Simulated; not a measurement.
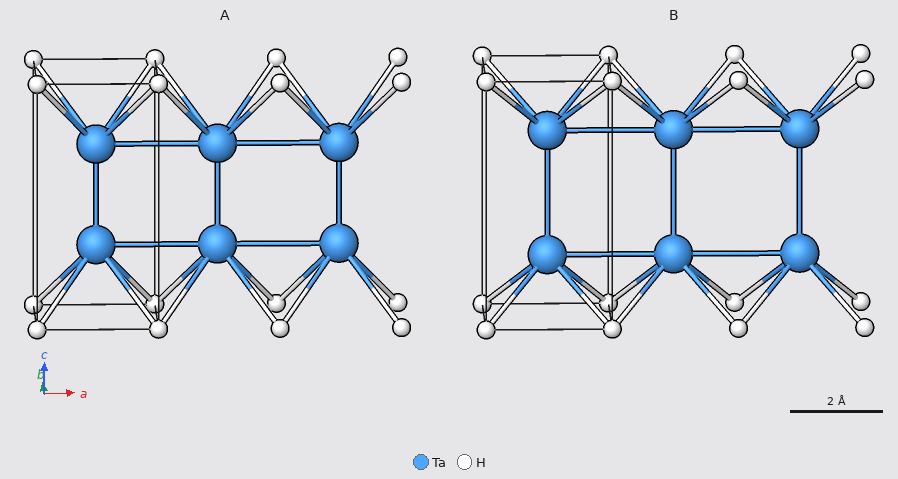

Two geometries of crystalline Ta$_{2}$H (a generated structure, set up in P4/mmm) (coarse preliminary run), drawn at one scale. One is the start of a relaxation, the other its converged end. Style: ball-and-stick. Shown: the cell of the calculation, repeated 3 × 1 × 1 with one cell outlined, from a free direction.

Theory: DFT PBE, scalar-relativistic, plane waves, PAW. (plane-wave cutoff 420 eV; k-point mesh 6 × 6 × 4; occupations gaussian; smearing width 0.1 eV; no spin polarisation; cell and atoms relaxed; force threshold 0.04 eV/Å; at most 70 steps)

**Which one is relaxed?**

Structure B is the relaxed one. The largest moves relative to the cell, 0.25 Å, are those of Ta atoms. H stays in place. The drawn cell changes as follows: a = b 2.657 → 2.760 Å (+3.9 %), c 5.482 → 5.539 Å (+1.0 %); the volume changes by +9.0 %. Near-neighbour distances that change, for instance: Ta–Ta 2.248 → 2.773 Å, Ta–Ta 3.234 → 2.766 Å, Ta–Ta 2.657 → 2.760 Å, H–Ta 2.479 → 2.392 Å. The space group stays P4/mmm (No. 123). The energy falls by 704 meV per atom in 4 accepted moves (5 points after the start). Largest force component: 9.4 eV/Å at the start, 0.0081 eV/Å at the end. Pressure: 34.21 GPa at the start and −0.10 GPa at the end. The SCF was repeated once at an unchanged geometry on a basis and grid sized afresh for the cell, which shifted the energy by 0.9 meV per atom at most. Cost: 8.7 s on 1 thread of Arm Neoverse V1, on a shared host, peak memory 0.27 GiB.

Limits of the set-up: the k-point mesh may be coarse for a cell with partly filled bands.
